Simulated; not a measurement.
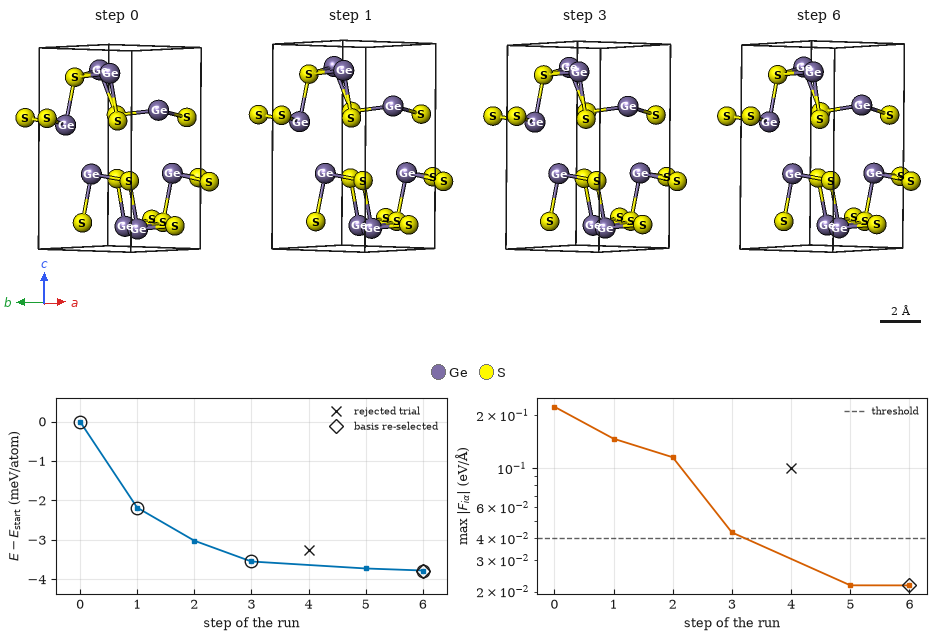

Frames of a relaxation of solid Ge$_{8}$S$_{7}$ (a generated structure, set up in P1) (coarse preliminary run), marked on the history of the run. A ball-and-stick model of the cell of the calculation, seen from a free direction.

Case: 1 of 8 S atoms taken out at random, relaxed further on a centred mesh.

Theory: DFT PBEsol, scalar-relativistic, plane waves, PAW.

Input file:
```yaml
crystal:
  lattice:
    - [-0.0184415603, -3.5805091683, -4.1568432611]
    - [-0.0192052858, -3.5515538535, 4.131264175]
    - [-10.1678997151, -0.0528769216, 0.0009476143]
  atoms:
    - { symbol: Ge, position: [0.2737363747, 0.4427442702, 0.8771608562] }
    - { symbol: Ge, position: [0.8165269033, 0.9595549229, 0.8776758975] }
    - { symbol: Ge, position: [0.8749601417, 0.3637164815, 0.6851904344] }
    - { symbol: Ge, position: [0.3050644328, 0.941053254, 0.6120795996] }
    - { symbol: Ge, position: [0.1900617956, 0.5732188129, 0.3761294628] }
    - { symbol: Ge, position: [0.6906175204, 0.0731319465, 0.3795586736] }
    - { symbol: Ge, position: [0.6890562227, 0.5816854657, 0.1083582913] }
    - { symbol: Ge, position: [0.1957160151, 0.0749904824, 0.1109032676] }
    - { symbol: S, position: [0.1343949219, 0.6262340788, 0.1344894082] }
    - { symbol: S, position: [0.6395905727, 0.133846378, 0.1358006456] }
    - { symbol: S, position: [0.6327839411, 0.6287718315, 0.3456571947] }
    - { symbol: S, position: [0.1373610373, 0.1236199216, 0.3502385869] }
    - { symbol: S, position: [0.3129413158, 0.3847855692, 0.6417187482] }
    - { symbol: S, position: [0.8675664393, 0.8135601327, 0.6549569454] }
    - { symbol: S, position: [0.3737231131, 0.8967875129, 0.8492597168] }
  symmetry: { detect: false }
basis:
  ecutwfc: 420
kpoints:
  mp_grid: { grid: [4, 4, 2] }
hamiltonian:
  xc: pbesol
scf:
  occupations: { method: gaussian, width: 0.1 }
  lower_state_search: "off"
output:
  forces: true
  stress: true
  eigenvalues: true
relax:
  adjacent_minimum: "off"
  f_tol: 0.04
  max_steps: 25
  cell: { stress_tol: 0.3 }
```

Launched with:
```bash
dft run input.yaml --threads 4 --pin off --max-ram 9216MiB --backend cpu --events-out ev --progress --plain --runs-dir out
```

Q: Describe the path.

A: The atom that moves furthest relative to the cell is Ge3 (0.13 Å along [1 0 2]). Largest moves by element: Ge 0.13 Å, S 0.09 Å. The drawn cell changes as follows: a 5.486 → 5.507 Å (+0.4 %), b 5.448 → 5.468 Å (+0.4 %), c 10.168 → 10.309 Å (+1.4 %), β 89.6° → 88.7°, γ 98.6° → 98.8°; the volume changes by +2.0 %. Among the contacts that change: Ge6–S10 2.521 → 2.470 Å, Ge5–S9 2.498 → 2.448 Å, Ge4–S13 2.432 → 2.482 Å, Ge8–S12 2.474 → 2.431 Å. Among the angles between lasting bonds that change: Ge2–S14–Ge3 103.5° → 100.7°, Ge3–S13–Ge4 96.0° → 98.4°, Ge1–S13–Ge4 105.6° → 103.4°. The space group stays P1 (No. 1). After 4 accepted moves (6 points after the start) the energy has fallen by 3.8 meV per atom. Largest force component: 0.22 eV/Å at the start, 0.022 eV/Å at the end. The pressure goes from 0.16 to 0.04 GPa. The line search rejected the trial step at point 4 of the run. At 1 point the geometry stayed and the basis and grid were re-selected for the new cell (energy shift of 0.1 meV per atom at most each time). From step 0 to 1: Ge3 moves most (0.09 Å), volume +2.8 %, energy −2.2 meV per atom. From step 1 to 3: Ge4 moves most (0.06 Å), volume −0.8 %, energy −1.4 meV per atom. From step 3 to 6: Ge3 moves most (0.05 Å), volume +0.1 %, energy −0.2 meV per atom.

| step | E − E(0), meV/atom | largest force component, eV/Å | pressure, GPa | volume, Å³/atom | note |
| --- | --- | --- | --- | --- | --- |
| 0 | 0.00 | 0.2238 | 0.16 | 20.034 |  |
| 1 | -2.18 | 0.1473 | -0.47 | 20.587 |  |
| 2 | -3.02 | 0.1156 | -0.28 | 20.519 |  |
| 3 | -3.55 | 0.0433 | 0.09 | 20.421 |  |
| 4 | -3.25 | 0.1003 | -0.06 | 20.440 | rejected |
| 5 | -3.72 | 0.0217 | 0.04 | 20.444 |  |
| 6 | -3.77 | 0.0217 | 0.04 | 20.444 | same geometry, new basis |

The PBEsol cell relaxation behind this (15 atoms in its input) took 44 s (wall time) on 4 threads of Intel Xeon 6975P-C (Granite Rapids), with a peak memory of 1.1 GiB. The host was shared with other jobs. The program was a development build.
